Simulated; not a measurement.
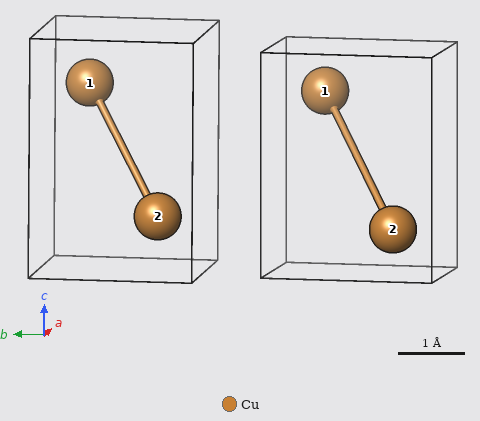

Two geometries of solid Cu (a generated structure, set up in P2_1/m) (coarse preliminary run), drawn at one scale. One is the start of a relaxation, the other its converged end. The picture is a ball-and-stick view of the cell of the calculation, seen from a free direction.

These are results of DFT PBE, scalar-relativistic, plane waves, PAW, not measurements. (plane-wave cutoff 420 eV; k-point mesh 6 × 6 × 6; occupations gaussian; smearing width 0.1 eV; no spin polarisation; cell and atoms relaxed; force threshold 0.04 eV/Å; at most 70 steps)

Which geometry has the lower energy?

The left one is the relaxed one. The energy falls by 384 meV per atom in 5 accepted moves (7 points after the start). The largest force component goes from 3.3 to under 0.0001 eV/Å. The pressure goes from 18.38 to 0.16 GPa. The line search rejected the trial step at point 4 of the run, counted from 0. The SCF was repeated once at an unchanged geometry on a basis and grid sized afresh for the cell, which shifted the energy by 0.3 meV per atom at most. The largest moves relative to the cell, 0.26 Å, are those of Cu1 and Cu2. Cu1 goes along [−3 0 −1]. The volume changes by +1.8 %, with a 2.525 → 2.537 Å (+0.5 %), b 2.657 → 2.541 Å (−4.4 %), c 3.523 → 3.718 Å (+5.5 %), β 95.1° → 90.0°. Some distances before and after: Cu1–Cu2 2.149 → 2.584 Å, Cu1–Cu2 (another image) 2.830 → 2.584 Å, Cu1–Cu2 (another image) 2.776 → 2.585 Å, Cu1–Cu1 2.657 → 2.541 Å. The space group (tolerance 0.01 Å) goes from P2_1/m (No. 11) to I4/mmm (No. 139).

Limits of the set-up: the k-point mesh may be coarse for a cell with partly filled bands.

The PBE cell relaxation behind this (2 atoms in its input) took 18 s of wall time on one thread of Arm Neoverse V2, with a peak memory of 0.32 GiB. Launch command: `dft run input.yaml --threads 1 --pin off --max-ram 2560MiB --backend cpu --events-out ev --progress --plain --runs-dir out`. The host was shared, and the program was a development build.
